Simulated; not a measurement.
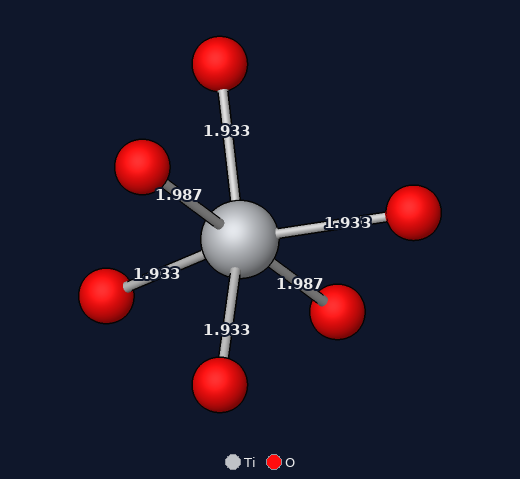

The surroundings of site Ti1 (at 0.000, 0.000, 0.000) in TiO₂ (I4_1/amd, No. 141), with bond lengths in Å.

Source of the atomic positions: coordinates from a relaxation with the program, DFT, PAW plane waves, r2scan; the starting structure was generated, so it need not be a known form of this composition.

```xyz
12
Lattice="3.7779 0.0000 0.0000 0.0000 3.7779 0.0000 0.0000 0.0000 9.5835" Properties=species:S:1:pos:R:3 pbc="T T T"
Ti    0.0000    0.0000    0.0000
Ti    1.8890    0.0000    7.1876
O     1.8890    1.8890    6.7783
O     1.8890    0.0000    9.1741
O     1.8890    0.0000    5.2011
O     0.0000    0.0000    7.5970
Ti    1.8890    1.8890    4.7917
Ti    0.0000    1.8890    2.3959
O     0.0000    0.0000    1.9865
O     0.0000    1.8890    4.3824
O     0.0000    1.8890    0.4094
O     1.8890    1.8890    2.8052
```

Bond valence s = exp((R0 − d)/b), R0 fitted to published crystal structures with b = 0.37 Å; R0 in Å: Ti3+–O 1.778; Ti4+–O 1.801.

> Which oxidation state of Ti do these bonds support?

With the Ti3+ parameters the computed sum is 4 × 0.658 + 2 × 0.568 = 3.77. With the Ti4+ parameters the computed sum is 4 × 0.700 + 2 × 0.605 = 4.01. The sum matches its own assumption best for Ti4+, which also balances the formula's charge.

> And over the whole structure?

| site | x, y, z | formal valence | bond-valence sum | difference |
| --- | --- | --- | --- | --- |
| Ti1 | 0.000, 0.000, 0.000 | +4 | 4.06 | 0.06 |
| O1 | 0.500, 0.500, 0.707 | −2 | 2.03 | 0.03 |

These sums include all anions within 5 Å. The global instability index (root mean square of the differences over all atoms) is 0.05 v.u.: little strain.

The run behind this (6 atoms in its input) took 18 min of wall time on 2 threads of Arm Neoverse V1. Command: `dft run input.yaml --threads 2 --pin off --max-ram 4096MiB --backend cpu --events-out ev --progress --plain --runs-dir out`. The host was shared, so the time is rough. The program was a development build.
